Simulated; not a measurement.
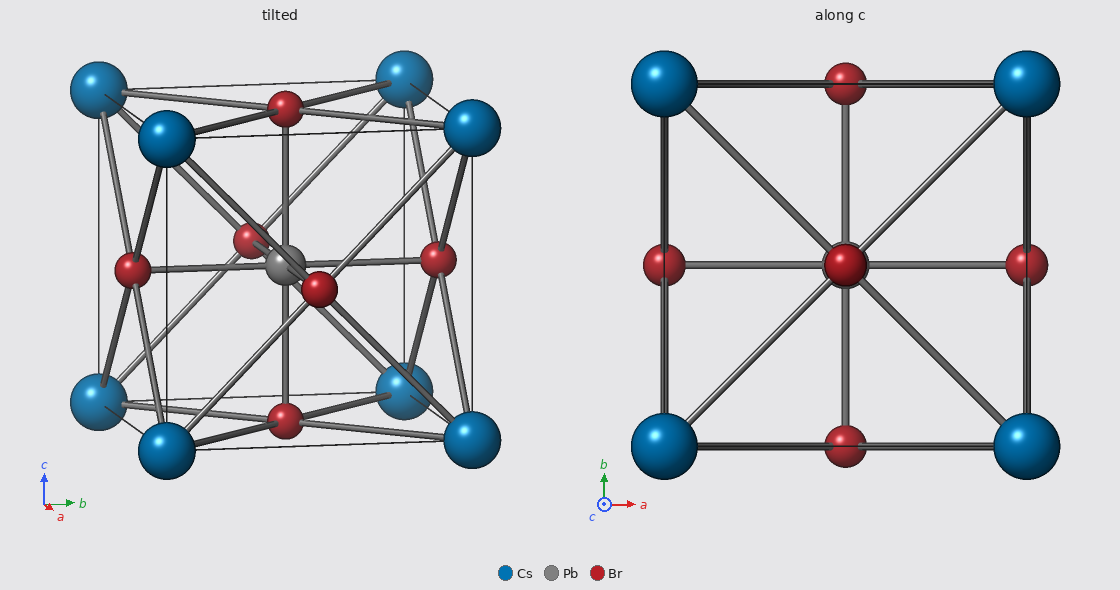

Ball-and-stick representation of a periodic structure, projected slightly off an axis and along the c axis. The unit cell is drawn as a box.

CsPbBr3, a = 5.943 Å, b = 5.943 Å, c = 6.002 Å, α = 90.00°, β = 90.00°, γ = 90.00°. Strictly the space group is P4/mmm (No. 123, within 0.01 Å). It is a distorted form of a primitive cubic structure, space group Pm-3m (No. 221) within 0.25 Å: cubic perovskite. Starting structure: a structure type filled with these elements by a generator (whether the compound takes this form wasn't checked). The cell was then strained or its atoms displaced on purpose. It went into a calculation with the program.

This one geometry was computed with an electronic-structure code (DFT, plane waves, PAW) at four levels of theory: r2SCAN, PBE, HSE06 and r2SCAN with spin-orbit coupling. It was relaxed with r2SCAN and then strained.

### How does the band gap change with the level of theory?

r2SCAN with spin-orbit coupling: a gap of 0.80 eV, direct; PBE: a gap of 1.66 eV, direct; r2SCAN: a gap of 2.04 eV, direct; HSE06: a gap of 2.28 eV, direct.

### Collect the results in a table.

| level | cutoff (eV) | k-mesh of the run's cell | gap (eV) | pressure (GPa) |
| --- | --- | --- | --- | --- |
| r2SCAN | 500 | 4×4×4 | 2.04 | -0.2 |
| PBE | 420 | 4×4×4 | 1.66 | 0.5 |
| HSE06 | 420 | 4×4×4 | 2.28 | 0.1 |
| r2SCAN with spin-orbit coupling | 500 | 4×4×4 | 0.80 | -0.3 |

Gaps are taken on the k-mesh, the band path or extra points of each run.

Time and hardware: 4 timed runs behind this (inputs of 5 atoms) took 2.5 to 36 s of wall time each, on 2 threads of AMD EPYC 7R13 (Zen 3), plus one NVIDIA H100 GPU for 2 of the runs. For example: PBE single point, 2.5 s on 2 threads; r2SCAN single point, 6 s on 2 threads; HSE06 single point, 36 s on one NVIDIA H100 GPU, with 2 threads. This isn't a like-for-like benchmark. The hosts were shared with other jobs. The program was a development build.
